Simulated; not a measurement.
```yaml
crystal:
  lattice:
    - [6.51343, 0.00000, 0.00000]
    - [0.00000, 6.51343, 0.00000]
    - [0.00000, 0.00000, 6.51343]
  atoms:
    - { symbol: Cd, position: [0.25863, 0.74137, 0.25863] }
    - { symbol: Cd, position: [0.25863, 0.25863, 0.74137] }
    - { symbol: Cd, position: [0.74137, 0.74137, 0.74137] }
    - { symbol: Cd, position: [0.74137, 0.25863, 0.25863] }
    - { symbol: Te, position: [0.50000, 0.00000, 0.00000] }
    - { symbol: Te, position: [0.00000, 0.00000, 0.50000] }
    - { symbol: Te, position: [0.00000, 0.50000, 0.00000] }
    - { symbol: Se, position: [0.50000, 0.50000, 0.50000] }
```

Space group P-43m; a structure generated by program, which may or may not match a known phase.

Level of theory: DFT PBE, scalar-relativistic, plane waves, PAW.

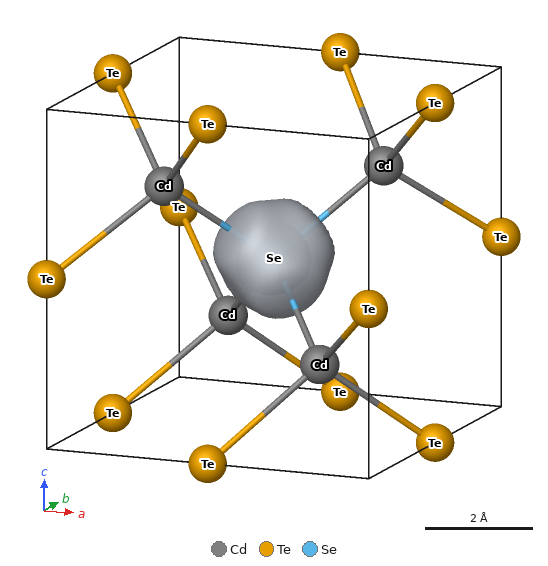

Cd4Te3Se. Isosurface of the electron localisation function at 0.75 (grey), seen slightly off an axis. Only the valence region is drawn (cores and ρ < 0.01 e/Å³ removed). Sticks mark near contacts.

In a PAW calculation such maps are meaningful between the atoms, not at the nuclei.

Question: Describe the localisation domains.

Answer: The ELF exceeds this value in one region wrapped around Se (its valence shell), counted in one cell of 8 atoms. Any copies at cell faces, edges or corners count once.

Values along the shortest contacts:
Cd–Se (2.72 Å): the ELF is about 0.40 at the midpoint and 0.15 at its lowest between the atoms. Cd–Te (2.85 Å): the ELF is about 0.50 at the midpoint and 0.15 at its lowest between the atoms.

Question: Does the calculation make it a metal, or give it a gap?

Answer: It is gapped, with a Kohn–Sham gap of 0.48 eV on the k-point mesh, an upper bound to the gap of this method.

Timing: a run of the PBE cell relaxation behind this (8 atoms in its input) took 24 s (wall time) on 4 threads of Intel Xeon 6975P-C (Granite Rapids), with a peak memory of 1.1 GiB. The command was `dft run input.yaml --threads 4 --pin off --max-ram 8192MiB --backend cpu --events-out ev --progress --plain --runs-dir out`. The host was shared, so the time is rough. The program was a development build.
